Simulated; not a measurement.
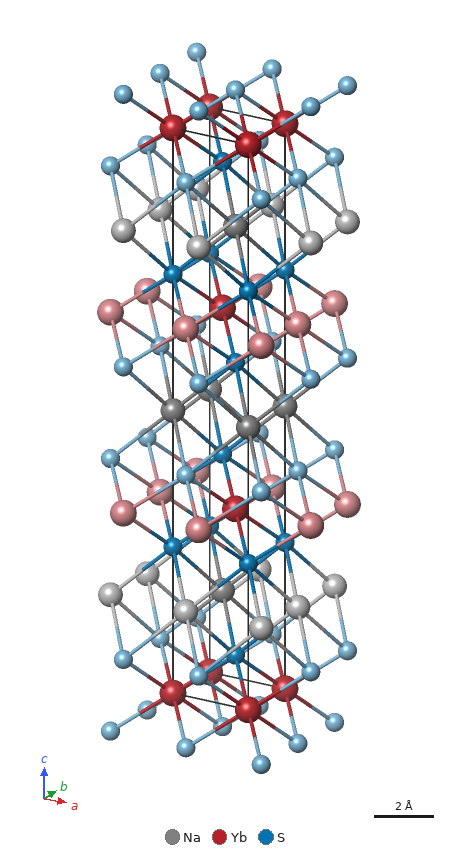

Ball-and-stick drawing of the structure, looking slightly off an axis. One conventional unit cell is outlined, and atoms on its boundary appear in each equivalent place. Every bond is drawn to its end, so some atoms lie outside the box, in fainter colours.

### What composition does the cell have?

NaYbS₂. The cell holds 3 Na, 3 Yb, 6 S, counting shared atoms by their share.

### What are the crystal system and the lattice centring?

Rhombohedral (trigonal R) lattice; the crystal system is trigonal.

### Which space group does it belong to?

R-3m (No. 166), with Na on 3b, Yb on 3a and S on 6c.

### To which structure type does it belong?

Α-NaFeO₂ type.

### Which atoms are bonded to S?

Three Na and three Yb in a distorted octahedral arrangement (about 2.9 Å to Na, 2.7 Å to Yb).

### Does the bonding give isolated units, chains, sheets or a framework?

With all bonds counted the structure is a three-dimensional framework. Leaving out the bonds to Na, what remains is YbS2 layers parallel to (001).

It derives from a structure type known for this compound. Earlier steps of the study, as a rule a relaxation of our own, may have changed the cell and positions, so they can lie some per cent off the listed ones. It was the input of a calculation with the program.

The run behind this (4 atoms in its input, 2 SCF iterations) needed 16 min of wall time on 4 threads of Arm Neoverse V1, with a peak memory of 2.2 GiB. Command: `dft run input.yaml --threads 4 --pin off --max-ram 9216MiB --backend cpu --events-out ev --progress --plain --runs-dir out`. The host was shared, so the time is rough. The program was a development build.
